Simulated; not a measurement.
**Two runs on BaTiO3**

System: BaTiO3 (5 atoms in the cell).
Method of the first run: DFT r2SCAN, scalar-relativistic, plane waves, PAW, no spin polarisation.

Text and figures count atoms from 1; the logs count them from 0 in places.

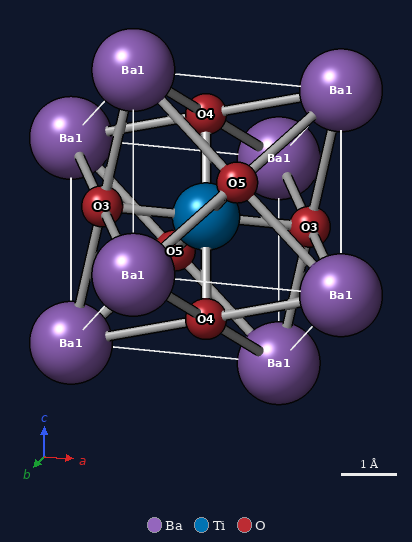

The structure as given in the input (ball-and-stick view of the cell of the calculation, seen at an oblique angle; atoms are numbered from 1 in the order of the input). An atom can appear more than once, as a periodic image.

**Input, the first run**
```yaml
crystal:
  lattice:
    - [4.0072991724, 0.0, 0.0]
    - [0.0, 4.0072991724, 0.0]
    - [0.0, 0.0, 4.0072991724]
  atoms:
    - { symbol: Ba, position: [0.0, 0.0, 0.0] }
    - { symbol: Ti, position: [0.5, 0.5, 0.5] }
    - { symbol: O, position: [0.0, 0.5, 0.5] }
    - { symbol: O, position: [0.5, 0.5, 0.0] }
    - { symbol: O, position: [0.5, 0.0, 0.5] }
basis:
  ecutwfc: 500
  ecutrho_ratio: 4
kpoints:
  mp_grid: { grid: [8, 8, 8] }
hamiltonian:
  xc: r2scan
scf:
  occupations: { method: gaussian, width: 0.05 }
output:
  forces: true
  stress: true
  eigenvalues: true
```

Launched with:
```bash
dft run input.yaml --threads 8 --pin off --max-ram 15360MiB --backend cpu --events-out ev --progress --plain --runs-dir out
```

Hardware: 8 threads of Arm Neoverse N1, 24 GiB of memory available, shared host.

**Output, shortened to warnings, some set-up lines, iterations and results (the first run)**
```
Basis set: ecut = 500 eV, 1647 PW (Γ), exchange–correlation on 120×120×120 points (64 copies of the dense FFT grid, shifted against one another)
Symmetry: 48 space group operations
k-points: 35 of 512
Initial density: superposition of atomic densities (neutral atoms: chi_scale 0, normalization atom), corrected by the library's trained network
[...]
SCF iter   1: F=—  HF=-10183.697088 eV  |F-HF|=—  |Δ(HF+E_count)|=         —  Δρ=2.19e-2  dr2=3.91e-1  dr2_τ=2.38e-1  ethr=1.77e-3  ⟨swp⟩=6.1  Hψ=4387  notcnv=0
SCF iter   2: F=—  HF=-10183.798186 eV  |F-HF|=—  |Δ(HF+E_count)|=   1.01e-1  Δρ=1.14e-2  dr2=5.18e-2  dr2_τ=2.13e-2  ethr=9.78e-4  ⟨swp⟩=3.3  Hψ=1912  notcnv=0  defer=35
SCF iter   3: F=—  HF=-10183.791320 eV  |F-HF|=—  |Δ(HF+E_count)|=   6.87e-3  Δρ=3.67e-3  dr2=5.89e-3  dr2_τ=4.29e-4  ethr=1.30e-4  ⟨swp⟩=2.0  Hψ=1300  notcnv=0  defer=35
SCF iter   4: F=—  HF=-10183.790510 eV  |F-HF|=—  |Δ(HF+E_count)|=   8.09e-4  Δρ=1.55e-3  dr2=1.09e-3  dr2_τ=1.74e-4  ethr=1.47e-5  ⟨swp⟩=2.0  Hψ=1535  notcnv=0  defer=35
SCF iter   5: F=—  HF=-10183.790353 eV  |F-HF|=—  |Δ(HF+E_count)|=   1.57e-4  Δρ=3.40e-4  dr2=5.73e-5  dr2_τ=4.65e-6  ethr=2.73e-6  ⟨swp⟩=2.7  Hψ=1319  notcnv=0  defer=35
SCF iter   6: F=—  HF=-10183.790352 eV  |F-HF|=—  |Δ(HF+E_count)|=   8.88e-7  Δρ=8.00e-5  dr2=4.93e-6  dr2_τ=2.93e-7  ethr=1.43e-7  ⟨swp⟩=2.5  Hψ=1410  notcnv=0  defer=35
SCF iter   7: F=-10183.790352 eV  HF=-10183.790352 eV  |F-HF|=1.15e-8  |Δ(HF+E_count)|=   4.74e-7  Δρ=6.69e-6  dr2=2.10e-8  dr2_τ=7.41e-9  ethr=2.50e-10  ⟨swp⟩=8.3  Hψ=4578  …
SCF 1 converged in 7 iterations: F = -10183.790352 eV  dr2 = 2.10e-8
SCF converged after 7 iterations
Free energy (F): -10183.790352 eV
Harris-Foulkes:  -10183.790352 eV  (|F-HF|=1.15e-8)
Internal energy: -10183.790352 eV  (E = F + TS)
E sigma→0 (E₀):  -10183.790352 eV
Fermi energy:    11.015721 eV
--- Per-component energies (eV) ---
  E_band       = -176.237146
  E_kinetic    = 972.813778
  E_local      = -2095.824654  (includes V_loc(G=0)·N_el)
  E_nonlocal   = 199.241097
  E_hartree    = 817.626566
  E_xc         = -475.190624
  E_vxc        = -604.021026  (∫ρ·V_xc dr)
  E_paw        = -6784.688243  (= ΣΔE_a)
  E_vpaw       = -320.434341  (= ΣTr[D̂ρ^β])
  E_aug_tail   = 0.003064  (compensation charges beyond the density's cutoff)
  E_vtau       = 36.733571  (kinetic-family band-sum trace: ∫τ·v_τ [+ j·A + Jᵃ·Aᵃ] dr)
  E_ewald      = -2817.492472
  E_core_change = -0.278864  (= ΣΔE_core)
  E_smearing   = -0.000000  (= −TS)
  E_closure    = -0.000000  (closes the sum)
  Σ components = -10183.790352   (vs F -10183.790352, Δ=0.00e0)
--- Forces (eV/Å), atoms counted from 1 ---
  atom   1  Ba    -0.00000000     0.00000000     0.00000000
  atom   2  Ti     0.00000000    -0.00000000     0.00000000
  atom   3  O      0.00000000     0.00000000    -0.00000000
  atom   4  O      0.00000000     0.00000000    -0.00000000
  atom   5  O      0.00000000    -0.00000000    -0.00000000
  max |Σ_I F_I| component: 3.01e-29 eV/Å
--- Stress (GPa, compression-positive) ---
       -1.758885       0.000000      -0.000000
       -0.000000      -1.758885      -0.000000
        0.000000       0.000000      -1.758885
  P = ⅓ Tr σ = -1.7589 GPa (-17.589 kbar)
```

The input of the second run differs as follows (lines with − go, lines with + come):
```diff
-  ecutwfc: 500
+  ecutwfc: "25.7 Ry"
-  mp_grid: { grid: [8, 8, 8] }
+  mp_grid: { grid: [10, 10, 10] }
-  eigenvalues: true
```

How does the second run compare with the first run?

The free energy of the second run is 48.8 meV per atom higher, the joint effect of these numerical settings, which can't be told apart here. The SCF takes 8 iterations against 7. The irreducible k-points go from 35 to 56. The plane waves at Γ go from 1647 to 949.

**Output, shortened to warnings, some set-up lines, iterations and results (the second run)**
```
Warning: basis.ecutwfc = 349.6663132609458 eV is below the records' recommended 500 eV, and the density's cutoff is lower with it unless basis.ecutrho_ratio is high enough to keep the records' density cutoff: compare with a run at a higher cutoff
Warning: basis.ecutrho_ratio = 4 (ecutrho = 1398.6652530437832 eV) is below the records' recommended 2000 eV
Basis set: ecut = 349.6663132609458 eV, 949 PW (Γ), exchange–correlation on 100×100×100 points (64 copies of the dense FFT grid, shifted against one another)
Symmetry: 48 space group operations
k-points: 56 of 1000
Initial density: superposition of atomic densities (neutral atoms: chi_scale 0, normalization atom), corrected by the library's trained network
[...]
SCF iter   1: F=—  HF=-10183.449560 eV  |F-HF|=—  |Δ(HF+E_count)|=         —  Δρ=2.16e-2  dr2=3.67e-1  dr2_τ=2.40e-1  ethr=1.77e-3  ⟨swp⟩=6.0  Hψ=6925  notcnv=0
SCF iter   2: F=—  HF=-10183.553805 eV  |F-HF|=—  |Δ(HF+E_count)|=   1.04e-1  Δρ=1.15e-2  dr2=4.43e-2  dr2_τ=1.92e-2  ethr=9.17e-4  ⟨swp⟩=3.4  Hψ=3159  notcnv=0  defer=56
SCF iter   3: F=—  HF=-10183.547780 eV  |F-HF|=—  |Δ(HF+E_count)|=   6.02e-3  Δρ=4.38e-3  dr2=7.02e-3  dr2_τ=6.62e-4  ethr=1.11e-4  ⟨swp⟩=2.0  Hψ=2101  notcnv=0  defer=56
SCF iter   4: F=—  HF=-10183.546378 eV  |F-HF|=—  |Δ(HF+E_count)|=   1.40e-3  Δρ=1.57e-3  dr2=8.81e-4  dr2_τ=1.90e-4  ethr=1.75e-5  ⟨swp⟩=2.1  Hψ=2031  notcnv=0  defer=56
SCF iter   5: F=—  HF=-10183.546240 eV  |F-HF|=—  |Δ(HF+E_count)|=   1.38e-4  Δρ=3.09e-4  dr2=4.21e-5  dr2_τ=3.97e-6  ethr=2.20e-6  ⟨swp⟩=2.9  Hψ=2310  notcnv=0  defer=56
SCF iter   6: F=—  HF=-10183.546244 eV  |F-HF|=—  |Δ(HF+E_count)|=   4.10e-6  Δρ=7.42e-5  dr2=4.26e-6  dr2_τ=2.51e-7  ethr=1.05e-7  ⟨swp⟩=2.0  Hψ=2128  notcnv=0  defer=56
SCF iter   7: F=—  HF=-10183.546244 eV  |F-HF|=—  |Δ(HF+E_count)|=   3.40e-7  Δρ=1.25e-5  dr2=1.06e-7  dr2_τ=1.51e-8  ethr=1.06e-8  ⟨swp⟩=2.4  Hψ=2292  notcnv=0  defer=56
SCF iter   8: F=-10183.546244 eV  HF=-10183.546244 eV  |F-HF|=5.99e-9  |Δ(HF+E_count)|=  1.56e-10  Δρ=3.42e-6  dr2=8.05e-9  dr2_τ=1.87e-10  ethr=2.50e-10  ⟨swp⟩=3.9  Hψ=4310  …
SCF 1 converged in 8 iterations: F = -10183.546244 eV  dr2 = 8.05e-9
SCF converged after 8 iterations
Free energy (F): -10183.546244 eV
Harris-Foulkes:  -10183.546244 eV  (|F-HF|=5.99e-9)
Internal energy: -10183.546244 eV  (E = F + TS)
E sigma→0 (E₀):  -10183.546244 eV
Fermi energy:    11.011613 eV
--- Per-component energies (eV) ---
  E_band       = -176.501102
  E_kinetic    = 975.852917
  E_local      = -2095.639251  (includes V_loc(G=0)·N_el)
  E_nonlocal   = 196.572560
  E_hartree    = 817.422198
  E_xc         = -475.974842
  E_vxc        = -605.254782  (∫ρ·V_xc dr)
  E_paw        = -6784.018729  (= ΣΔE_a)
  E_vpaw       = -319.762717  (= ΣTr[D̂ρ^β])
  E_aug_tail   = 0.010240  (compensation charges beyond the density's cutoff)
  E_vtau       = 36.876189  (kinetic-family band-sum trace: ∫τ·v_τ [+ j·A + Jᵃ·Aᵃ] dr)
  E_ewald      = -2817.492472
  E_core_change = -0.278864  (= ΣΔE_core)
  E_smearing   = -0.000000  (= −TS)
  E_closure    = -0.000000  (closes the sum)
  Σ components = -10183.546244   (vs F -10183.546244, Δ=0.00e0)
--- Forces (eV/Å), atoms counted from 1 ---
  atom   1  Ba    -0.00000000     0.00000000     0.00000000
  atom   2  Ti     0.00000000    -0.00000000     0.00000000
  atom   3  O      0.00000000     0.00000000     0.00000000
  atom   4  O      0.00000000     0.00000000     0.00000000
  atom   5  O      0.00000000    -0.00000000    -0.00000000
  max |Σ_I F_I| component: 6.13e-29 eV/Å
--- Stress (GPa, compression-positive) ---
       -1.752025      -0.000000       0.000000
       -0.000000      -1.752025       0.000000
        0.000000      -0.000000      -1.752025
  P = ⅓ Tr σ = -1.7520 GPa (-17.520 kbar)
```

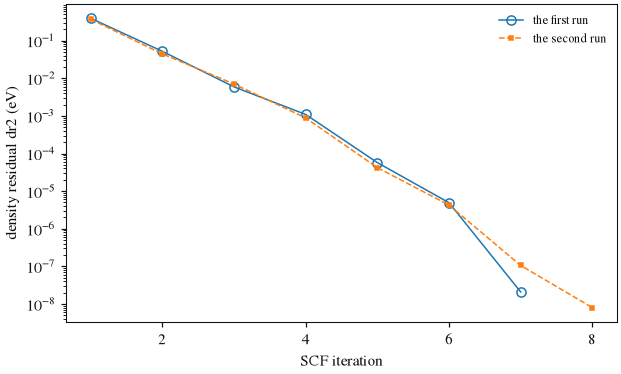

Convergence of the two runs: density residual dr2 against the SCF iteration. The first run takes 7 iterations in all, and the second run takes 8.

**The two runs side by side**

```csv
quantity,the first run,the second run
outcome,converged,converged
free energy per atom (eV),−2036.7581,−2036.7092
gap on the mesh (eV),2.15,–
pressure (GPa),−1.76,−1.75
largest force (eV/Å),0.000,0.000
SCF iterations,7,8
irreducible k-points,35,56
plane waves at Γ,1647,949
wall time (shared host),3.1 s,3 s
```

For the second run: These settings are looser than, or depart from, a standard set-up, so the numbers are not reference values for this system. Warnings: the cutoff is below the recommended one.
